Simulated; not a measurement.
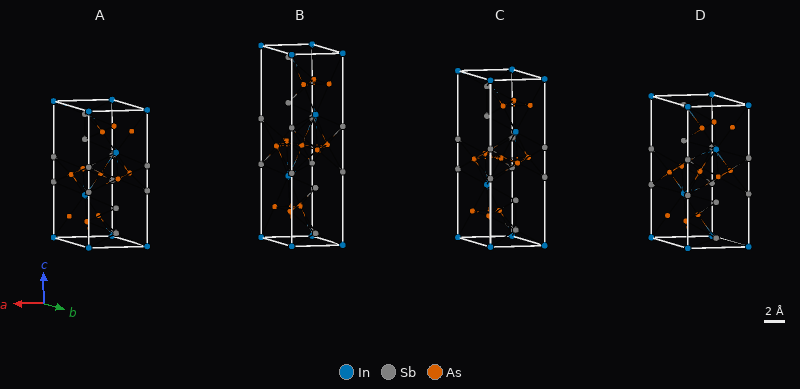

4 geometries from one relaxation of a crystal of InSb2As3 (a generated structure, set up in R-3m) (coarse preliminary run), in shuffled order. The picture is a ball-and-stick view of the conventional cell (3 times the calculation's cell), seen from a free direction. Lengths and directions refer to the drawn axes.

Theory: DFT PBE, scalar-relativistic, plane waves, PAW. Settings: plane-wave cutoff 420 eV; k-point mesh 3 × 3 × 3; occupations gaussian; smearing width 0.1 eV; no spin polarisation; cell and atoms relaxed; force threshold 0.04 eV/Å; at most 70 steps.

Q: Put them in the order of the run, from the start to the converged end.

A: D, A, C, B. They are steps 0, 8, 16, 28, at +1.618 eV per cell of the calculation, +0.930 eV per cell of the calculation, +0.626 eV per cell of the calculation relative to the last. After 23 accepted moves (28 points after the start) the energy has fallen by 1.618 eV per cell of the calculation. The largest force component goes from 0.046 to 0.012 eV/Å. Pressure: −5.95 GPa at the start and −0.15 GPa at the end. The line search rejected the trial steps at points 4, 9, 21 of the run, counted from 0. The SCF was repeated twice at an unchanged geometry on a basis and grid sized afresh for the cell, which shifted the energy by 0.108 eV per cell of the calculation at most. The largest moves relative to the cell, 0.15 Å, are those of Sb atoms. In and As stay in place. The volume changes by −4.5 %, with a = b 6.214 → 5.217 Å (−16.0 %), c 14.739 → 19.968 Å (+35.5 %). Among the contacts that change: As–In 3.042 → 3.653 Å, As–As 3.107 → 2.609 Å, In–Sb 3.637 → 3.161 Å, As–Sb 3.622 → 3.525 Å. The space group stays R-3m (No. 166). Cost: 99 s on 1 thread of Arm Neoverse V2, with other jobs on the host, peak memory 0.47 GiB.
